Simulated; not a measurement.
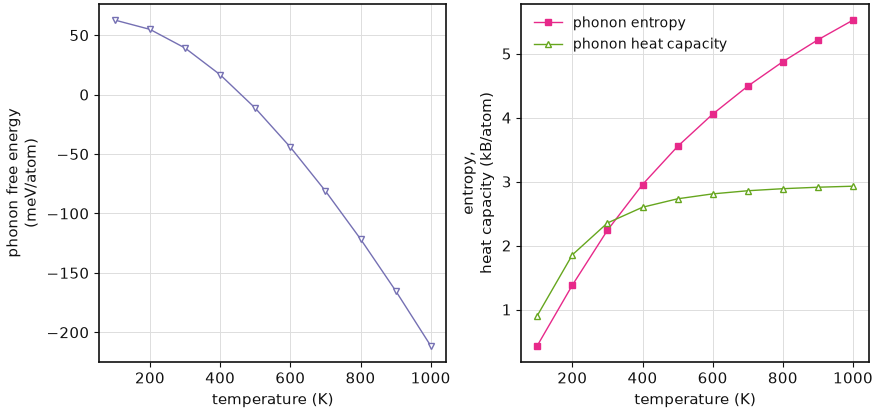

Phonon free energy, phonon entropy and phonon heat capacity against temperature for ZrN, space group Fm-3m (No. 225) (cell built by us, not taken from a database).

The phonon free energy falls from 63 meV/atom at temperature 100 K to −211 meV/atom at 1000 K. The phonon entropy rises from 0.434 kB/atom at temperature 100 K to 5.525 kB/atom at 1000 K. The phonon heat capacity rises from 0.904 kB/atom at temperature 100 K to 2.928 kB/atom at 1000 K. The zero point phonon energy is 63.7 meV/atom.

Method: plane-wave density functional theory, PAW datasets, Gaussian smearing 0.15 eV: harmonic lattice thermodynamics at fixed volume from displacements in the supercell given; kB is Boltzmann's constant. Level: PBEsol, no spin polarisation.

PAW set soft_2; wave cutoff 420 eV; k mesh of unit cell 12×12×12; supercell (3, 3, 3).

Structure:
```yaml
crystal:
  lattice:
    - [0.00000, 2.27577, 2.27577]
    - [2.27577, 0.00000, 2.27577]
    - [2.27577, 2.27577, 0.00000]
  atoms:
    - { symbol: Zr, position: [0.50000, 0.50000, 0.50000] }
    - { symbol: N, position: [0.00000, 0.00000, 0.00000] }
```

Limits of the calculation: a metal or a gap under 0.1 eV, low and unstable modes depend on mesh and smearing.

Run time: the PBEsol phonon run behind this took 3.2 min of wall time on 4 threads of Arm Neoverse V1, with a peak memory of 4.4 GiB. Launch command: `dft run input.yaml --threads 4 --pin off --max-ram 8192MiB --backend cpu --events-out ev --progress --plain --runs-dir out`. The host was shared with other jobs. The program was a development build.
